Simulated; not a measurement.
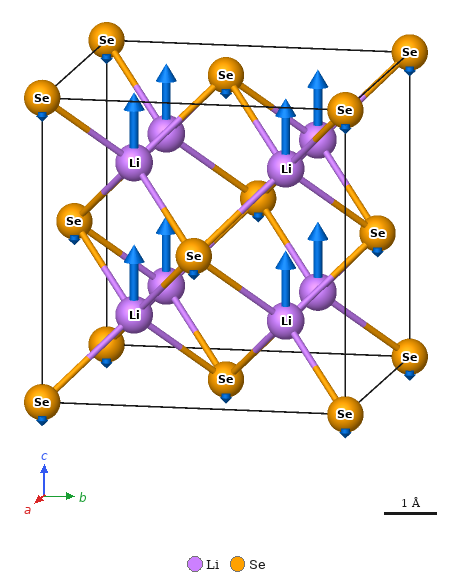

Normal modes of solid Li₂Se (a generated structure), space group Fm-3m (No. 225), at the zone centre. The optical levels lie at 271 (×3), 338 (×3) cm⁻¹. One mode is drawn. The blue arrows are the displacements of the atoms (eigenvector over the root of the mass), of arbitrary overall length and sign. The picture is a ball-and-stick view of the conventional cell (4 times the calculation's cell), seen slightly off an axis. Lengths and directions refer to the drawn axes.

Level of theory: DFT PBE, scalar-relativistic, plane waves, PAW. Set-up: plane-wave cutoff 420 eV; k-point mesh 8 × 8 × 8; occupations fixed; no spin polarisation.

Frequencies are those without the non-analytic (LO–TO) term.

Q: Which of these frequencies is the drawn mode's?

A: The level at 271 cm⁻¹. This is the T₁u mode (triply degenerate; one member of the set is drawn), the lowest optical level, infrared-active by symmetry. The Li sublattice moves against the Se sublattice, along c; the kinetic energy is shared as Li 85 %, Se 15 %. Its infrared intensity is 22 (D/Å)²/amu for the set. The value is the transverse one; the longitudinal partner lies at 373 cm⁻¹.

The PBE phonon run behind this needed 75 s on one thread of Intel Xeon Platinum 8488C (Sapphire Rapids), with a peak memory of 0.75 GiB. Launch command: `dft run input.yaml --threads 1 --pin off --max-ram 2048MiB --backend cpu --events-out ev --progress --plain --runs-dir out`. The host was shared with other jobs. The program was a development build.
